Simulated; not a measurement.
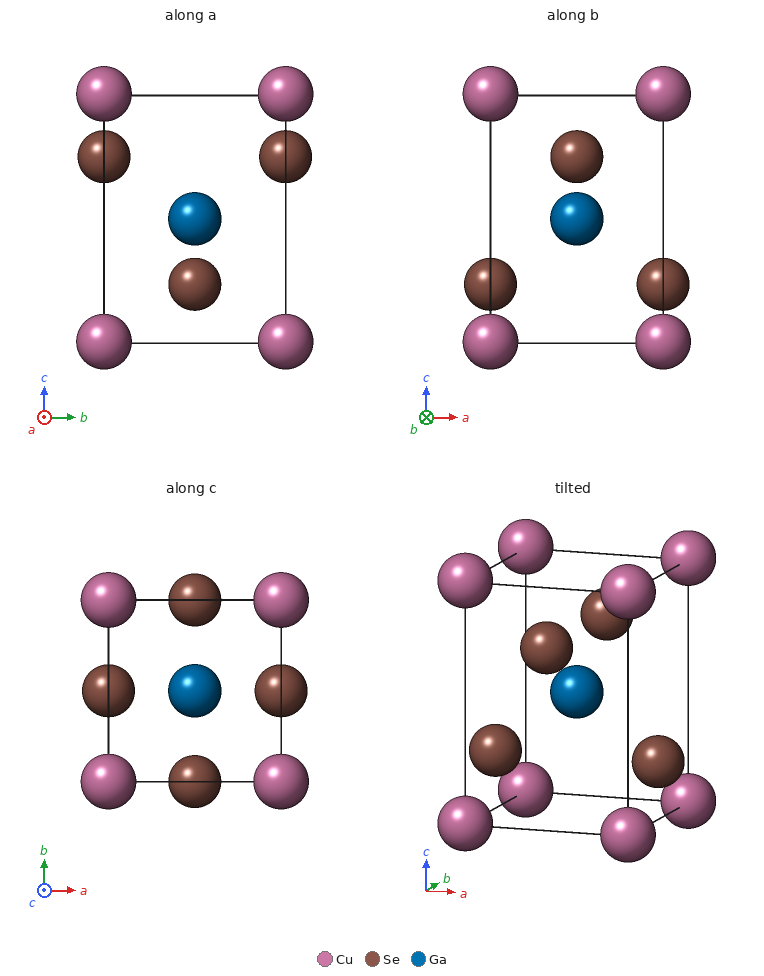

The crystal in a spheres-only representation, seen along the a axis, along the b axis, along the c axis and slightly off an axis. Thin lines show the conventional unit cell, with boundary atoms drawn in all their periodic places.

Lattice parameters: a = 3.9307 Å, b = 4.1351 Å, c = 5.6421 Å, α = 90.000°, β = 90.000°, γ = 90.000°.

> Reconstruct the structure as a CIF in P1 with every atom of the cell, with free fractional coordinates to two decimals.

```cif
data_structure
_symmetry_space_group_name_H-M 'P 1'
_symmetry_Int_Tables_number 1
_cell_length_a 3.9307
_cell_length_b 4.1351
_cell_length_c 5.6421
_cell_angle_alpha 90.000
_cell_angle_beta 90.000
_cell_angle_gamma 90.000
_cell_volume 91.71
loop_
_atom_site_label
_atom_site_type_symbol
_atom_site_fract_x
_atom_site_fract_y
_atom_site_fract_z
_atom_site_occupancy
Cu1 Cu 0.00 0.00 0.01 1
Se1 Se 0.50 0.00 0.75 1
Ga1 Ga 0.50 0.50 0.50 1
Se2 Se 0.00 0.50 0.24 1
```

Starting structure: a structure type filled with these elements by a generator (whether the compound takes this form wasn't checked). The cell was then strained or its atoms displaced on purpose. It was the input of a calculation with the program.

Time and hardware: the HSE06 single point behind this (4 atoms in its input) took 69 s of wall time on 4 threads (processor not recorded). The program was a development build.
